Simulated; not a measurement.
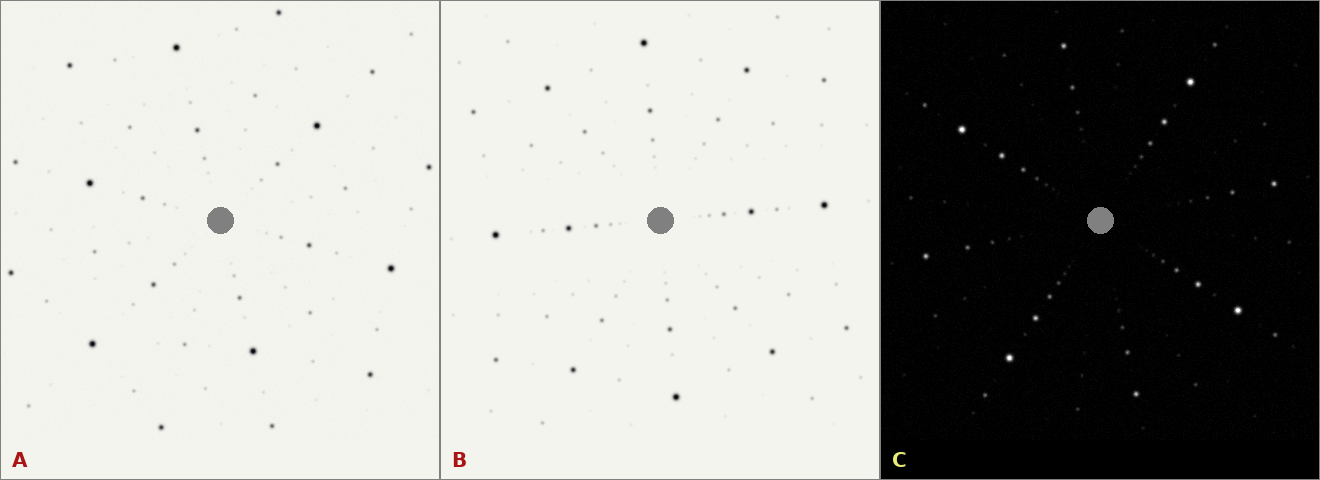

Simulated back-reflection Laue patterns (white X-rays, 0.45 to 2.2 Å, flat plate covering ±45° about the beam, kinematic intensities, seen from the source). Crystal: Cr, space group Pm-3m (No. 221), a = 2.308 Å. Structure: the end point of a relaxation with DFT, PBEsol, plane waves (420 eV) with PAW, scalar-relativistic; the starting structure was generated, so it need not be a known form of this composition.

```csv
atom,site,symmetry,x,y,z
Cr,1a,m-3m,0.0000,0.0000,0.0000
```

The directions [001], [110], [111] point towards the source, in some order. Which is which?

Answer. A: [111], symmetry 3m (a threefold axis with three mirror lines). B: [110], symmetry 2mm (a twofold axis with two mirror lines). C: [001], symmetry 4mm (a fourfold axis with mirror lines). The Laue class is m-3m.

Time and hardware: the PBEsol relaxation behind this (2 atoms in its input) took 8.9 s (wall time) on 2 threads of Arm Neoverse V2. The host was shared with other jobs. The program was a development build.
